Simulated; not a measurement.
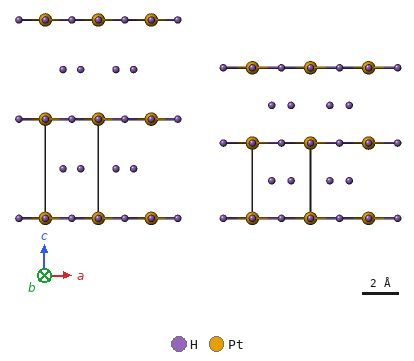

Two geometries of crystalline H5Pt (a generated structure, set up in P6/mmm) (coarse preliminary run), drawn at one scale. One is the start of a relaxation, the other its converged end. Style: ball-and-stick. Shown: the cell of the calculation, repeated 2 × 1 × 2 with one cell outlined, along the b axis.

The calculation used an electronic-structure code, DFT PBE, scalar-relativistic, plane waves, PAW. Settings: plane-wave cutoff 420 eV; k-point mesh 6 × 6 × 4; occupations gaussian; smearing width 0.1 eV; no spin polarisation; cell and atoms relaxed; force threshold 0.04 eV/Å; at most 70 steps.

### Which of the two is the end point?

The left one is the relaxed one. The energy falls by 154 meV per atom in 9 accepted moves (11 points after the start). All forces vanish by symmetry, so only the cell relaxes. The pressure goes from −13.23 to 0.16 GPa. The SCF was repeated twice at an unchanged geometry on a basis and grid sized afresh for the cell, which shifted the energy by 5.9 meV per atom at most. The atoms keep their places relative to the cell (all moves are under 0.005 Å). Cell: a = b 3.779 → 3.443 Å (−8.9 %), c 4.241 → 5.588 Å (+31.8 %). Volume +9.4 %. Among the contacts that change: H–Pt 1.889 → 1.722 Å. The space group stays P6/mmm (No. 191).

Limits of the set-up: the k-point mesh may be coarse for a cell with partly filled bands.

The PBE cell relaxation behind this (6 atoms in its input) took 12 s on one thread of Arm Neoverse V2, with a peak memory of 0.3 GiB. Launch command: `dft run input.yaml --threads 1 --pin off --max-ram 2048MiB --backend cpu --events-out ev --progress --plain --runs-dir out`. The host was shared with other jobs. The program was a development build.
